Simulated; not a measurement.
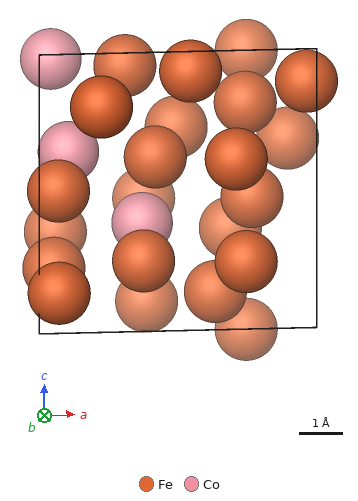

Starting frame of a dynamics run of an amorphous cell of composition Fe7Co (24 atoms in the cell). A spheres-only model of the simulation cell, seen along the b axis.

Level of theory: DFT PBEsol, scalar-relativistic, plane waves, PAW.

Input file:
```yaml
crystal:
  lattice:
    - [6.57111, -0.225053, 0.087582]
    - [-0.225053, 6.296561, -0.202019]
    - [0.087582, -0.202019, 6.599873]
  atoms:
    - { symbol: Fe, position: [0.9632681868, 0.2691466052, 0.883878978] }
    - { symbol: Fe, position: [0.7103694462, 0.1588355622, 0.6106330272] }
    - { symbol: Fe, position: [0.7667475734, 0.5202128674, 0.4746578166] }
    - { symbol: Fe, position: [0.3088116584, 0.4790215662, 0.9546365639] }
    - { symbol: Fe, position: [0.3873106233, 0.8561662632, 0.108386297] }
    - { symbol: Fe, position: [0.4184856508, 0.3629987311, 0.6246931694] }
    - { symbol: Fe, position: [0.0722700019, 0.0602169957, 0.1441825773] }
    - { symbol: Fe, position: [0.3766759002, 0.9898629616, 0.4779207914] }
    - { symbol: Fe, position: [0.8952763608, 0.8620738343, 0.6813451252] }
    - { symbol: Fe, position: [0.2245795577, 0.0127562664, 0.8082022407] }
    - { symbol: Fe, position: [0.0584776386, 0.79325222, 0.3644911658] }
    - { symbol: Fe, position: [0.7426184639, 0.5214013311, 0.8132855365] }
    - { symbol: Fe, position: [0.5459706527, 0.1872150598, 0.9295487491] }
    - { symbol: Fe, position: [0.0531820393, 0.4423266591, 0.2341447147] }
    - { symbol: Fe, position: [0.6890081237, 0.8552046572, 0.3640284011] }
    - { symbol: Fe, position: [0.0695450243, 0.1885255836, 0.5107171224] }
    - { symbol: Fe, position: [0.376370689, 0.2599402973, 0.2529894996] }
    - { symbol: Fe, position: [0.4937451324, 0.7614757471, 0.7308504701] }
    - { symbol: Fe, position: [0.6350791244, 0.5442912573, 0.1371260972] }
    - { symbol: Fe, position: [0.7461544314, 0.8959120428, 0.9992356555] }
    - { symbol: Fe, position: [0.7460853577, 0.2047931127, 0.241822121] }
    - { symbol: Co, position: [0.0418501215, 0.7061023618, 0.9848877068] }
    - { symbol: Co, position: [0.1054288454, 0.5569472114, 0.6504756425] }
    - { symbol: Co, position: [0.370917993, 0.6177108887, 0.3897972645] }
  symmetry: { detect: false }
basis:
  ecutwfc: 320
  xc_grid: 1
kpoints:
  mp_grid: { grid: [1, 1, 1], shift: [0.25, 0.25, 0.25] }
hamiltonian:
  xc: pbesol
scf:
  occupations: { method: fermi_dirac, width: 0.2309 }
  lower_state_search: "off"
  convergence: { dr2_threshold: 1.0e-05 }
output:
  forces: true
  stress: true
md:
  timestep: 3.0
  n_steps: 24
  ensemble: nvt_langevin
  friction: 0.03
  temperature: 2680.0
  initial_velocities: maxwell_boltzmann
  seed: 40568
```

Launched with:
```bash
dft run input.yaml --threads 2 --pin off --max-ram 5120MiB --backend cpu --events-out ev --progress --plain --runs-dir out
```

Predict how the run goes.

Answer. Over the second half the temperature averages 2271 K (spread ±190 K). The potential energy in the second half lies on average 295 meV per atom above the first frame. The mean pressure there is −1.5 GPa. In the second half of the run the atoms are, in the root-mean-square, this far from where they began (common drift taken out): Co 0.36 Å, Fe 0.35 Å. The run lasts only 72 fs, too short to tell vibration from diffusion.

Along the run (each row but the first and the last is the mean over the interval that it begins):

```tsv
time (fs)	potential energy (meV/atom)	T (K)	p (GPa)
0.0	0.0	2568	-17.1
12.0	88.3	2633	-12.2
24.0	199.9	2356	-6.7
36.0	274.3	2357	-2.7
48.0	297.1	2347	-1.5
60.0	307.3	2194	-0.7
72.0	314.0	1923	-0.6
```

The paths of the atoms:

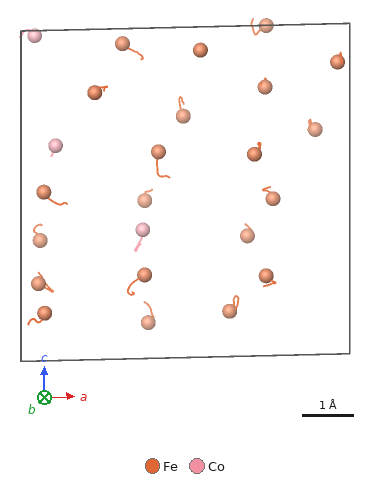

Limits of the set-up: the k-point mesh may be coarse for a cell with partly filled bands; the cutoff lies below the recommended one; the periodic images lie only 6.3 Å apart, so the values are limited by the cell's size; an element that often carries a moment was run without spin polarisation.

Run time: the PBEsol dynamics run behind this (24 atoms in its input) took 6.7 min on 2 threads of AMD EPYC (Zen 3), with a peak memory of 0.6 GiB. The host was shared, and the program was a development build.
